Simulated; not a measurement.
# Band-structure calculation of Cd₃Hg₂Te₅ (part 1 of 2)

- system: Cd₃Hg₂Te₅ (I-4m2, 10 atoms in the cell)
- method: DFT PBE, scalar-relativistic, plane waves, PAW, no spin polarisation

The structure was made by a generator, so it may or may not be a known phase.

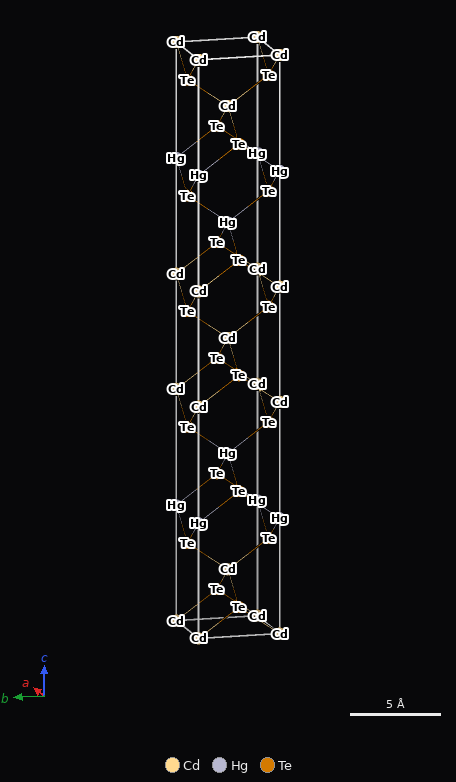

**Figure 1.** The structure (ball-and-stick view of the cell 2 times as large as that of the calculation, set on its symmetry axes, seen at an oblique angle).

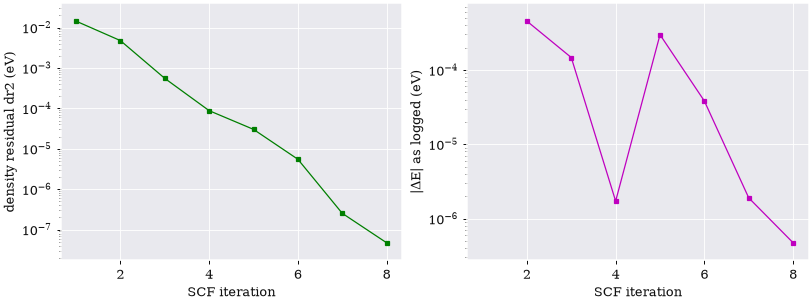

**Figure 2.** Convergence of the self-consistent field: density residual dr2 and size of the energy change against the SCF iteration. The residual falls at every step.

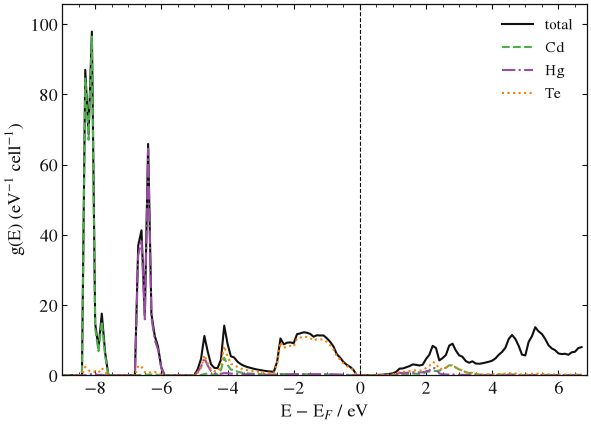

**Figure 3.** Density of states (projected on Löwdin-orthogonalised atomic shells), with energies from the Fermi level.

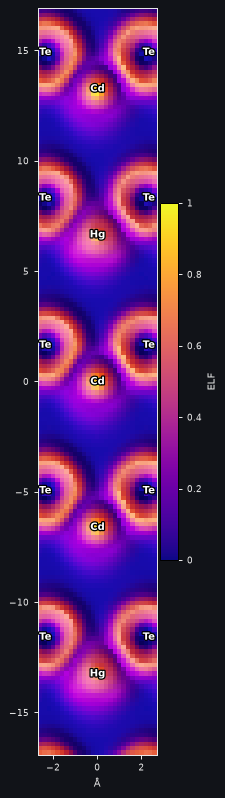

**Figure 4.** Electron localisation function on the (100) plane of the conventional cell. Cd–Te (2.87 Å): the ELF peaks at about 0.70 in the valence shell of Te, 1.2 Å from its nucleus, and drops to about 0.15 between the two atoms. Hg–Te (2.88 Å): the ELF peaks at about 0.60 in the valence shell of Te, 1.2 Å from its nucleus, and drops to about 0.25 between the two atoms. The strong features right at Cd and Hg lie inside the PAW spheres (semicore, d or f shells) and say nothing about bonding. In a PAW calculation such maps are meaningful between the atoms, not at the nuclei.

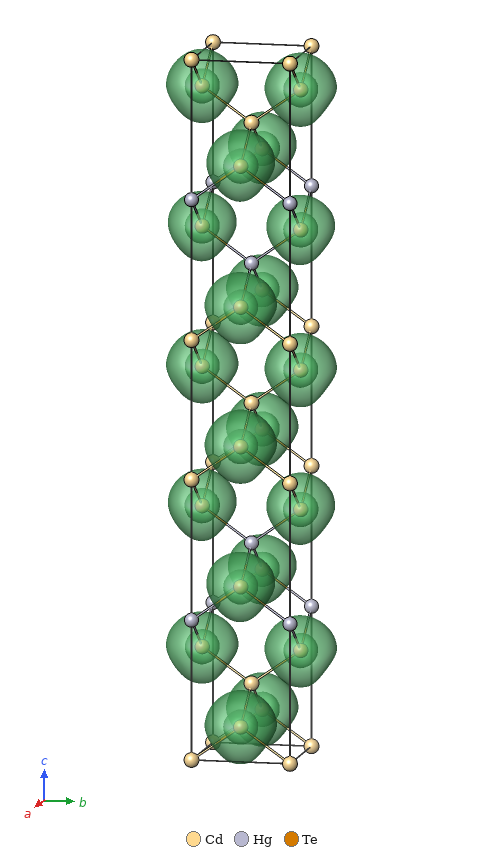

**Figure 5.** Isosurface of the ELF at 0.45 (green), seen at an oblique angle. Core shells and regions of very low density are left out. Sticks mark near contacts. The outline is the cell set on symmetry axes. Profiles from the grid: Cd–Te (2.87 Å): the ELF peaks at about 0.70 in the valence shell of Te, 1.2 Å from its nucleus, and drops to about 0.15 between the two atoms. Hg–Te (2.88 Å): the ELF peaks at about 0.60 in the valence shell of Te, 1.2 Å from its nucleus, and drops to about 0.25 between the two atoms.

The input that produced these results follows, with the program's output.

**The input**
```yaml
crystal:
  lattice:
    - [-2.3465824092, 2.3465824092, 16.5662573228]
    - [2.3465824092, -2.3465824092, 16.5662573228]
    - [2.3465824092, 2.3465824092, -16.5662573228]
  atoms:
    - { symbol: Cd, position: [0.5996124423, 0.5996124423, 0.0] }
    - { symbol: Cd, position: [0.4003875577, 0.4003875577, 0.0] }
    - { symbol: Cd, position: [0.0, 0.0, 0.0] }
    - { symbol: Hg, position: [0.1997571749, 0.1997571749, 0.0] }
    - { symbol: Hg, position: [0.8002428251, 0.8002428251, 0.0] }
    - { symbol: Te, position: [0.149341478, 0.649341478, 0.5] }
    - { symbol: Te, position: [0.75, 0.25, 0.5] }
    - { symbol: Te, position: [0.350658522, 0.850658522, 0.5] }
    - { symbol: Te, position: [0.9502049116, 0.4502049116, 0.5] }
    - { symbol: Te, position: [0.5497950884, 0.0497950884, 0.5] }
basis:
  ecutwfc: 420
kpoints:
  mp_grid: { grid: [12, 12, 12] }
  band_path:
    path:
      - [[0.0, 0.0, 0.0], [0.0, 0.0, 0.5], [0.25, 0.25, 0.25], [0.0, 0.5, 0.0], [0.0, 0.0, 0.0], [0.5, 0.5, -0.5], [0.25501606, 0.74498394, -0.25501606]]
      - [[-0.25501606, 0.25501606, 0.25501606], [0.0, 0.0, 0.0]]
      - [[0.0, 0.0, 0.5], [-0.01003212, 0.01003212, 0.5]]
      - [[0.5, 0.5, -0.01003212], [0.5, 0.5, -0.5]]
    npoints: 14
hamiltonian:
  xc: pbe
scf:
  occupations: { method: gaussian, width: 0.1 }
  n_extra_bands: 25
output:
  forces: true
  stress: true
  eigenvalues: true
  populations: true
  dos: { projected: true, de: 0.02, nscf_kmesh: { grid: [15, 15, 15] } }
  bader: true
  write_density: true
  write_potential: true
  elf: true
  volumetric_format: npy
```

Launched with:
```bash
dft run input.yaml --threads 4 --pin off --max-ram 8192MiB --backend cpu --events-out ev --progress --plain --runs-dir out
```

**The program's output**
```
basis.fft_grid_basis auto: the FFT boxes are laid along the combinations [[1, -1, 0], [0, 1, 0], [1, 0, 1]] of the cell's own vectors, 6.637, 16.895 and 4.693 Å long. The dense box has 45×120×32 points. Along the cell's own vectors, as sized, it would have 120×120×120, 10.00 times as many. Of the 8 symmetry operations that the crystal satisfies within crystal.symmetry.tolerance (time reversal apart; of a slab, those that keep its plane) the dense box along the cell's own vectors carries 8, and the one as laid loses 7 of those. basis.fft_grid_basis: typed keeps the cell's own vectors: state it where this run's energies or levels are differenced outside the engine with another run's, or held beside a run that keeps those vectors. Those combinations have planes normal to reciprocal vector 3, as the cell's own vectors have. Each planar average written beside output.write_density, output.write_potential has a row for each plane of the box: 32. The volumetric files lie along those combinations, not along the cell's own vectors: a cube or XSF file states them, and fields.json those of NumPy files.
scf.n_extra_bands = 25 over 90 filled bands (N_el = 180.0): the run solves 115 bands
Engine: dft, x86_64-unknown-linux-gnu
Pseudopotentials: kind: paw
Pseudopotential: Cd, paw, valence charge 20, recommended cutoff 420 eV (normal), Cd.paw
Pseudopotential: Hg, paw, valence charge 20, recommended cutoff 420 eV (normal), Hg.paw
Pseudopotential: Te, paw, valence charge 16, recommended cutoff 420 eV (normal), Te.paw
Functional definition: PBE
  parameter kappa = 0.804
  parameter beta = 0.06672455060314922
  exchange = pbe_x(kappa = kappa, mu = beta*pi^2/3)
  correlation = pbe_c(beta = beta)
Crystal: 10 atoms, lattice volume = 364.885 Å³
Basis set: ecut = 420 eV, 7103 PW (Γ), FFT grids on a1−a2, a2, a1+a3, exchange–correlation on 90×240×64 points (8 copies of the dense FFT grid, shifted against one another)
Bands: 115, of which v1, the nominal top of the filled ones, is band 90 counted from 1 (89 counted from 0)
Symmetry: 8 space group operations
Space group: I-4m2 (ITA 119), of the structure as read, at distance tolerance 7.1e-5 Å
k-points: 163 of 1728 (time reversal used)
Non-local potential: Cd, projectors of the file, l = 0: 3, l = 1: 2, l = 2: 2, l = 3: 1
Non-local potential: Hg, projectors of the file, l = 0: 3, l = 1: 2, l = 2: 2, l = 3: 1
Non-local potential: Te, projectors of the file, l = 0: 2, l = 1: 2, l = 2: 2, l = 3: 2
PAW form: soft (Blöchl's): semilocal exchange-correlation on the pseudo side does not see the compensation charge
PAW one-centre angular grid: Cd, 590 points (default); XC on 64 Gauss nodes
PAW one-centre angular grid: Hg, 590 points (default); XC on 64 Gauss nodes
PAW one-centre angular grid: Te, 590 points (default); XC on 64 Gauss nodes
Initial density: superposition of atomic densities (neutral atoms: chi_scale 0, normalization atom), corrected by the library's trained network
Initial wavefunctions: pseudopotential atomic-orbital guess
Functional: x = pbe(κ = 0.804, μ = 0.2195149727645171), c = pbe(β = 0.06672455060314922)
SCF iter   1: F=—  HF=-87293.497466 eV  |F-HF|=—  |Δ(HF+E_count)|=         —  Δρ=1.25e-3  dr2=1.44e-2  ethr=1.77e-3  ⟨swp⟩=6.4  Hψ=72970  notcnv=0  defer=1292
preconditioner: auto → Resta (q_TF=auto, 2.425 Å⁻¹)  ε∞=3.6  [insulator: Δε(μ)=0.146 eV  Ē_g=11.448 eV  σ=0.100 eV  W_gap=0.65  n_scr=80 (ndim 8)  ℏωp=18.4 eV  f_vac=0.207  D(μ)=0.07/eV (n_scr^D=0)  ε∞_Penn≈3.6]
SCF iter   2: F=—  HF=-87293.497012 eV  |F-HF|=—  |Δ(HF+E_count)|=   4.54e-4  Δρ=7.60e-4  dr2=4.75e-3  ethr=8.01e-6  ⟨swp⟩=2.0  Hψ=29015  notcnv=0  defer=1401
SCF iter   3: F=—  HF=-87293.497160 eV  |F-HF|=—  |Δ(HF+E_count)|=   1.47e-4  Δρ=3.36e-4  dr2=5.52e-4  ethr=2.64e-6  ⟨swp⟩=2.0  Hψ=23006  notcnv=0  defer=1401
SCF iter   4: F=—  HF=-87293.497161 eV  |F-HF|=—  |Δ(HF+E_count)|=   1.72e-6  Δρ=1.19e-4  dr2=8.77e-5  ethr=3.06e-7  ⟨swp⟩=2.0  Hψ=29252  notcnv=0  defer=1401
SCF iter   5: F=—  HF=-87293.497459 eV  |F-HF|=—  |Δ(HF+E_count)|=   2.98e-4  Δρ=5.02e-5  dr2=3.02e-5  ethr=4.87e-8  ⟨swp⟩=2.0  Hψ=22777  notcnv=0  defer=1401
SCF iter   6: F=—  HF=-87293.497497 eV  |F-HF|=—  |Δ(HF+E_count)|=   3.82e-5  Δρ=2.62e-5  dr2=5.50e-6  ethr=1.68e-8  ⟨swp⟩=2.0  Hψ=23007  notcnv=0  defer=1401
SCF iter   7: F=—  HF=-87293.497499 eV  |F-HF|=—  |Δ(HF+E_count)|=   1.90e-6  Δρ=7.72e-6  dr2=2.53e-7  ethr=3.05e-9  ⟨swp⟩=2.0  Hψ=22367  notcnv=0  defer=1401
SCF iter   8: F=-87293.497500 eV  HF=-87293.497500 eV  |F-HF|=2.71e-9  |Δ(HF+E_count)|=   4.73e-7  Δρ=3.46e-6  dr2=4.72e-8  ethr=5.56e-11  ⟨swp⟩=17.9  Hψ=155475  notcnv=0
SCF 1 converged in 8 iterations: F = -87293.497500 eV  dr2 = 4.72e-8
  greatest PAW one-centre occupation: 1.000 electrons in one spin orbital (limit 2), on the Hg atom at site 4 (counted from 0), in its partial waves of l = 0
NSCF: frozen V_eff on 130 k-points
NSCF: frozen V_eff on 288 k-points
SCF converged after 8 iterations
Free energy (F): -87293.497500 eV
Harris-Foulkes:  -87293.497500 eV  (|F-HF|=2.71e-9)
Internal energy: -87293.497155 eV  (E = F + TS)
E sigma→0 (E₀):  -87293.497327 eV
Entropy (-TS):   -0.000345 eV (-0.034 meV/atom)
Fermi energy:    7.049113 eV
--- Per-component energies (eV) ---
  E_band       = -4061.227586
  E_kinetic    = 3619.040036
  E_local      = -26655.534796  (includes V_loc(G=0)·N_el)
  E_nonlocal   = -1305.588708
  E_hartree    = 13195.427107
  E_xc         = -1589.021173
  E_vxc        = -1705.380286  (∫ρ·V_xc dr)
  E_paw        = -55451.556966  (= ΣΔE_a)
  E_vpaw       = -4404.626017  (= ΣTr[D̂ρ^β])
  E_aug_tail   = 0.001001  (compensation charges beyond the density's cutoff)
  E_ewald      = -19106.263657
  E_smearing   = -0.000345  (= −TS)
  E_closure    = -0.000000  (closes the sum)
  Σ components = -87293.497500   (vs F -87293.497500, Δ=0.00e0)
```

Cost: the PBE single point behind this (10 atoms in its input) needed 20 min of wall time on 4 threads of Intel Xeon at 2.5 GHz (Skylake/Cascade Lake), with a peak memory of 7.1 GiB. The host was shared, and the program was a development build.
